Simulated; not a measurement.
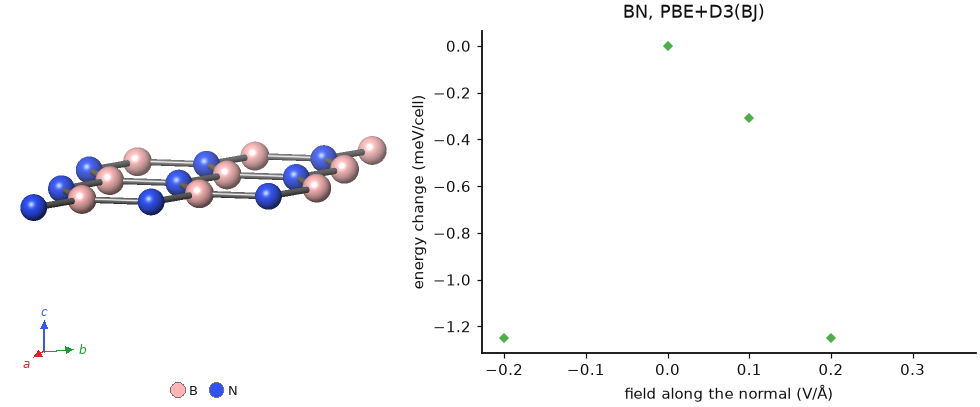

The picture above shows the energy change against field along the normal for BN (a slab or sheet, periodic in two directions). The slab (repeated in the plane, vacuum cut away) is drawn beside the plot.

Structure:
```
CELL_PARAMETERS angstrom
2.50884 0.00000 0.00000
-1.25442 2.17272 0.00000
0.00000 0.00000 28.00000
ATOMIC_POSITIONS crystal
B 0.33333 0.66667 0.50000
N 0.66667 0.33333 0.50000
```

How it was computed, with an electronic-structure code: a free-standing sheet in an external electric field along +c, atoms held, the sheet is isolated along c, plane waves with PAW datasets, Γ-centred k mesh. Level: PBE with D3(BJ), no spin polarisation.

```csv
setting,value
wave cutoff,420 eV
k mesh,12×12×1
occupations,Gaussian
smearing width,0.02 eV
cell kind,slab
boundary,isolated
```

The point at field along the normal 0.35 V/Å is left out of the plot. What does the calculation give there?

| field along the normal (V/Å) | energy change (meV/cell) |
| --- | --- |
| 0.35 | −3.83 |

Run times: 4 timed runs behind this (PBE+D3(BJ) single point; inputs of 2 atoms) took 2.9 to 3.2 s of wall time each, on one thread (processor not recorded). The program was a development build.
